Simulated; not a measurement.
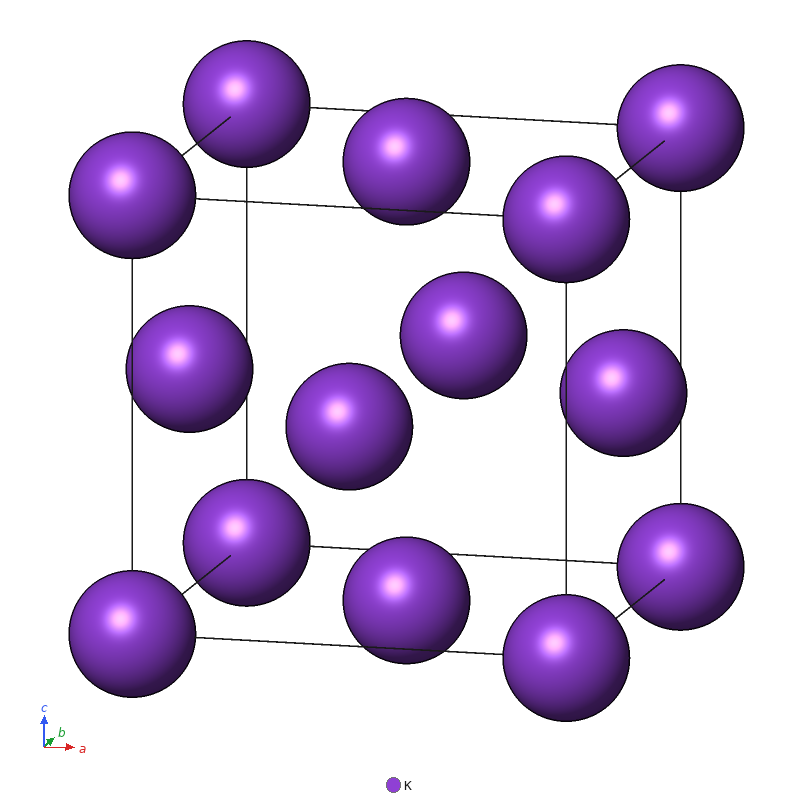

Drawn in the spheres-only manner and seen slightly off an axis. The box is the conventional unit cell; atoms on or close to its faces, edges and corners are drawn wherever they repeat.

K, space group Fm-3m (No. 225), a = 6.73 Å, b = 6.73 Å, c = 6.73 Å, α = 90.00°, β = 90.00°, γ = 90.00°.

Setup: unnamed code, DFT HSE06, scalar-relativistic, plane waves, PAW; plane waves to 420 eV, k-points about 0.27 Å⁻¹ apart, Gaussian smearing of 0.05 eV, no spin polarisation.

Metal or not?

Answer. No gap: in this calculation bands cross the Fermi level.

Which way would the volume go on relaxing?

Answer. The computed pressure is 0.0 GPa, close to zero.

The starting point was a structure type filled with this element by a generator (whether the element takes this form wasn't checked). Earlier steps of the study may have refined or changed the cell and positions. It went into a calculation with the program.

Cost: the HSE06 single point behind this took 39 s (wall time) on 4 threads (processor not recorded). The program was a development build.
